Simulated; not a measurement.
System: Ta.

Calculation: a formula put on the sites of a structure type, uncorrected energy per atom over the elements' standard states (H N O F Cl as gases), plane-wave PAW DFT, cell and atoms relaxed at 0 K and 0 GPa, spin start parallel or as listed, metals to 4 meV/atom. Level: PBEsol, no spin polarisation.

```json
{"setting": "wave cutoff", "value": "420 eV"}
```

The names give the starting types; a cell can relax into another structure.

What does the calculation give for the energy above the element's standard state of each starting structure type? The cases: black phosphorus type; dhcp; beta-tungsten (A15).

The lowest is beta-tungsten (A15), at 0.044 eV/atom; the next, dhcp, is 0.230 eV/atom higher. In rising order: beta-tungsten (A15) (0.044), dhcp (0.274), black phosphorus type (0.424), in eV/atom. The volume per atom, in Å³, is 18.45 for black phosphorus type, 18.17 for dhcp and 18.12 for beta-tungsten (A15). The final space group number is 69 for black phosphorus type, 194 for dhcp and 223 for beta-tungsten (A15).

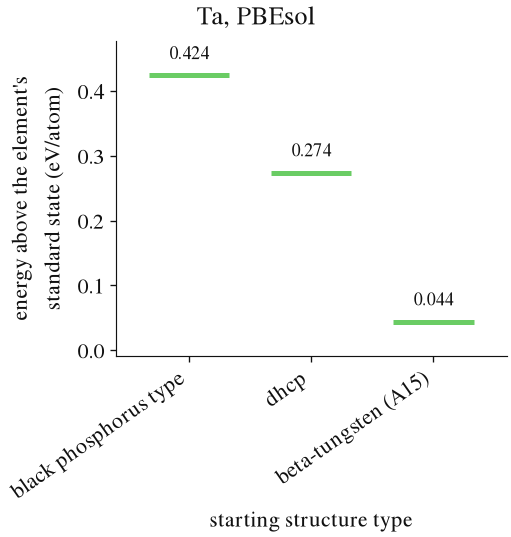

Run times: 3 timed runs behind this (PBEsol cell relaxation; inputs of 2 to 8 atoms) needed 48 s to 2.8 min of wall time each, on one thread (processor not recorded). The program was a development build.
